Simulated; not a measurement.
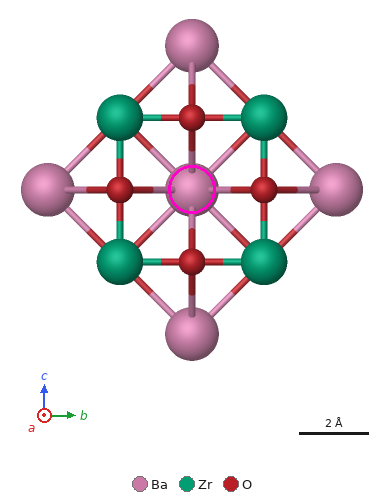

Perfect BaZrO$_{3}$. Style: ball-and-stick. Shown: the atoms within 4.6 Å of one point, in a slice 5.0 Å thick across the line of sight, along the a axis.

All numbers below come from DFT, PBEsol, PAW, plane waves. Settings: plane-wave cutoff 420 eV; k-point mesh 1 × 1 × 1; mesh shifted by (0.25, 0.25, 0.25); collinear spin. Fermi-Dirac smearing of 0.01 eV. The axes drawn are those of the host's conventional cell.

A barium atom is replaced by hafnium at the ringed place, in charge state 0. The supercell has 40 sites, and the atoms are relaxed at the host's cell.

Q: Predict the relaxed surroundings of the defect.

A: In the host the Ba atom has 12 O at 2.96 Å; the Hf atom ends with 5 O at 2.08 to 2.17 Å. Of the host's atoms, an oxygen atom moves furthest from its site, by 0.52 Å. The Hf atom itself moves about 1.18 Å from where it was put, the exact value depending on how a shift of the host is counted. The cell ends without a net magnetic moment.

The relaxed defect, seen from the same direction:

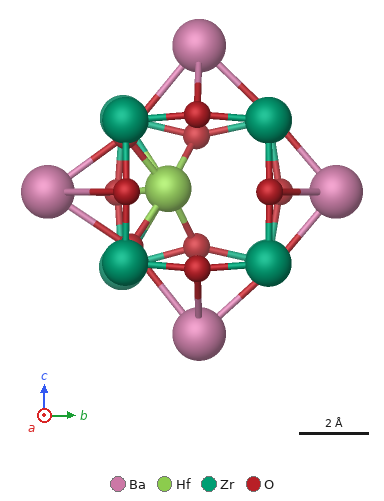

Limits of the set-up: the periodic images lie only 8.4 Å apart, so the values are limited by the cell's size.

The PBEsol relaxation behind this (40 atoms in its input) needed 2.8 min (wall time) on 7 threads of Arm Neoverse V2. The command was `dft run in.yaml --threads 7 --pin off --max-ram 13300MiB --runs-dir r --events-out ev --progress --plain`. The machine was shared, and the program was a development build.
